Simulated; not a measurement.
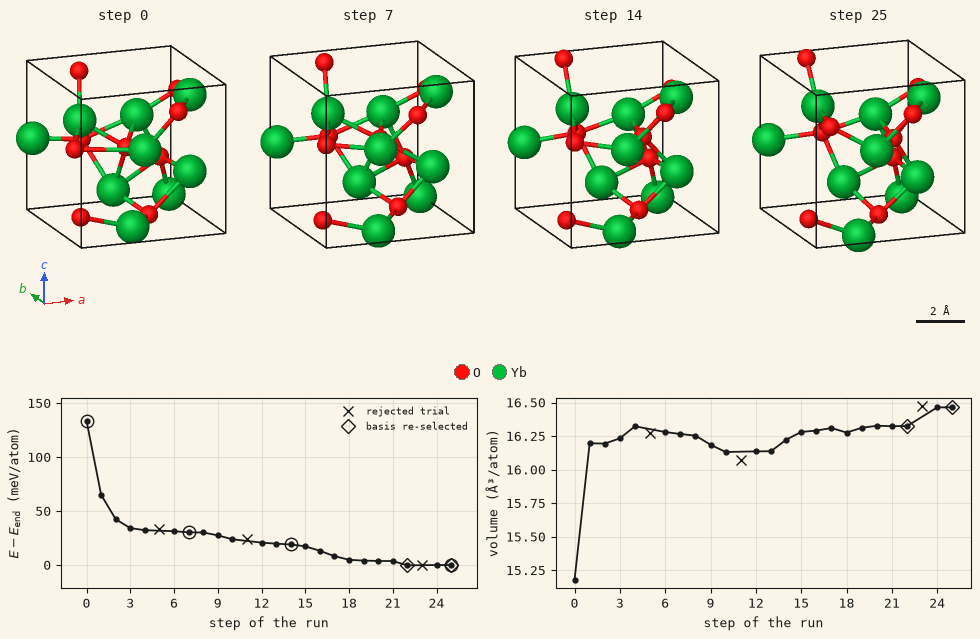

Frames of a relaxation of an amorphous cell of composition YbO (coarse preliminary run), marked on the history of the run. The picture is a ball-and-stick view of the cell of the calculation (origin shifted), seen slightly off an axis.

All numbers below come from DFT PBEsol, scalar-relativistic, plane waves, PAW.

The input:
```yaml
crystal:
  lattice:
    - [6.4889531467, 0.0, 0.0]
    - [0.0, 6.4889531467, 0.0]
    - [0.0, 0.0, 6.4889531467]
  atoms:
    - { symbol: O, position: [0.7642475624, 0.5836530385, 0.4306232129] }
    - { symbol: O, position: [0.3491419021, 0.4292160633, 0.1220958632] }
    - { symbol: O, position: [0.4643735976, 0.3169355262, 0.6859073985] }
    - { symbol: O, position: [0.9055656997, 0.0911581062, 0.7813916662] }
    - { symbol: O, position: [0.9203689546, 0.2380249251, 0.1990503969] }
    - { symbol: O, position: [0.1364800436, 0.7284478471, 0.5775009453] }
    - { symbol: O, position: [0.1937726301, 0.8324147044, 0.0844040567] }
    - { symbol: O, position: [0.6808945529, 0.6857468005, 0.9585865045] }
    - { symbol: O, position: [0.534762514, 0.9643533693, 0.4626348024] }
    - { symbol: Yb, position: [0.2585712462, 0.071478501, 0.6869107528] }
    - { symbol: Yb, position: [0.3177659801, 0.5835535857, 0.7957603172] }
    - { symbol: Yb, position: [0.7930165266, 0.8159597246, 0.6609401054] }
    - { symbol: Yb, position: [0.8852281839, 0.9117404532, 0.1009710645] }
    - { symbol: Yb, position: [0.7253579268, 0.2568165616, 0.4817958271] }
    - { symbol: Yb, position: [0.7668766824, 0.365777557, 0.9328146509] }
    - { symbol: Yb, position: [0.5169622682, 0.6769722657, 0.2577279415] }
    - { symbol: Yb, position: [0.3557984226, 0.103158378, 0.1849775846] }
    - { symbol: Yb, position: [0.0714400868, 0.5451647054, 0.2981648632] }
basis:
  ecutwfc: 420
kpoints:
  mp_grid: { grid: [1, 1, 1] }
hamiltonian:
  xc: pbesol
scf:
  occupations: { method: gaussian, width: 0.05 }
output:
  forces: true
  stress: true
  eigenvalues: true
relax:
  adjacent_minimum: "off"
  f_tol: 0.05
  max_steps: 45
  cell: { stress_tol: 0.3, fix: [shape] }
```

Run as
```bash
dft run input.yaml --threads 8 --pin off --max-ram 14336MiB --backend cpu --events-out ev --progress --plain --runs-dir out
```

Question: What happens along the run?

Answer: The largest move relative to the cell is that of O2, 1.33 Å roughly along [3 −1 1]. Largest moves by element: O 1.33 Å, Yb 0.60 Å. The volume changes by +8.5 %, with a = b = c 6.489 → 6.667 Å (+2.7 %). Some distances before and after: O5–Yb15 2.160 → 3.901 Å, O5–Yb10 4.001 → 2.322 Å, O2–Yb14 3.558 → 2.245 Å, O2–Yb18 2.262 → 3.446 Å. New near contacts form, among them: O2–Yb14 (3.56 → 2.25 Å), O2–Yb15 (3.00 → 2.16 Å), O5–Yb10 (4.00 → 2.32 Å). Near contacts open, among them: O2–Yb11 (2.35 → 3.30 Å), O2–Yb18 (2.26 → 3.45 Å), O5–Yb15 (2.16 → 3.90 Å). Among the angles between lasting bonds that change: Yb14–O5–Yb17 125.6° → 166.5°, O2–Yb17–O5 72.3° → 108.6°, O2–Yb17–O9 122.5° → 87.2°. The energy falls by 134 meV per atom in 20 accepted moves (25 points after the start). Largest force component: 1.9 eV/Å at the start, 0.027 eV/Å at the end. The pressure goes from 8.28 to −0.22 GPa. The line search rejected the trial steps at points 5, 11, 23 of the run, counted from 0. At 2 points the geometry stayed and the basis and grid were re-selected for the new cell (energy shift of 4.0 meV per atom at most each time). The run may lie on a higher electronic state than the lowest, so the end point isn't shown to be the ground-state structure. The run took 84 s on 8 threads of Arm Neoverse V1, on a shared host, peak memory 0.52 GiB. Energy changes below include the shifts from bases selected anew. From step 0 to 7: O9 moves most (0.48 Å), volume +7.2 %, energy −103 meV per atom. From step 7 to 14: O2 moves most (0.77 Å), volume −0.3 %, energy −11.3 meV per atom. From step 14 to 25: O5 moves most (0.80 Å), volume +1.5 %, energy −19.0 meV per atom.

Limits of the set-up: the periodic images lie only 6.5 Å apart, so the values are limited by the cell's size; 4f states are treated without a Hubbard U.
